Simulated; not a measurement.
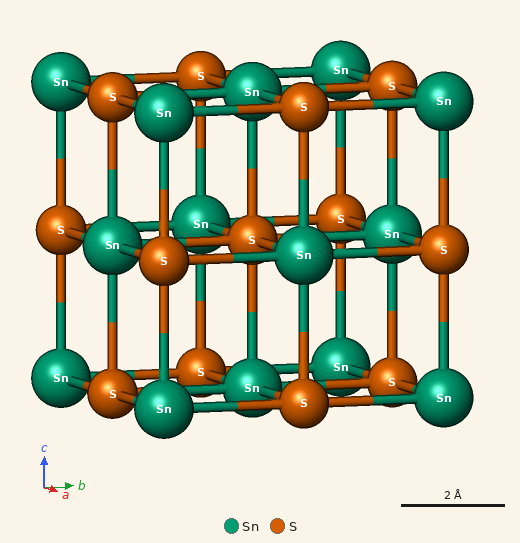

The starting point is crystalline SnS (built on the rocksalt type) at its r2SCAN-relaxed geometry. The picture is a ball-and-stick view of the conventional cell (4 times the calculation's cell), seen slightly off an axis. Lengths and directions refer to the drawn axes.

Computed with DFT, r2SCAN, plane waves, PAW. (plane-wave cutoff 500 eV; k-point mesh 8 × 8 × 8; occupations fermi dirac; smearing width 0.02 eV; no spin polarisation)

The variant: All lengths are scaled by +4.0 % (volume +12.5 %). The atoms were relaxed with r2SCAN under that strain, and this is a single point on that geometry.

Question: Predict the response.

Answer: Energy change: +57.4 meV per atom. The pressure goes from 0.0 to −5.3 GPa. All forces vanish by symmetry. Near-neighbour distances before and after: S–Sn 2.904 → 3.020 Å. The space group stays Fm-3m (No. 225).

Drawn alike, the variant:

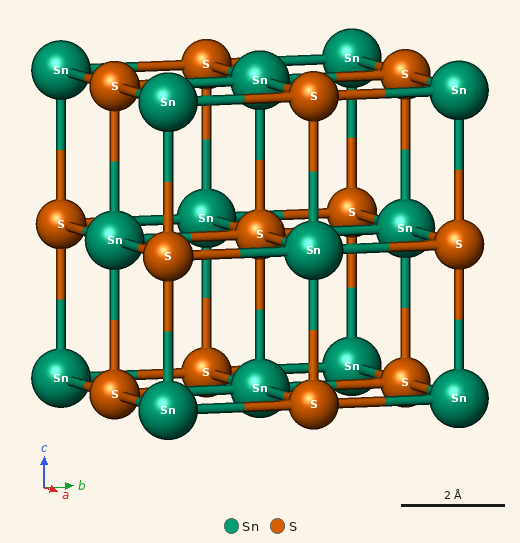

Time and hardware: of two timed runs behind this (r2SCAN single point; inputs of 2 atoms), the shorter took 1.7 s of wall time and the longer 1.9 s, on 2 threads of AMD EPYC 7R13 (Zen 3). The hosts were shared with other jobs. The program was a development build.
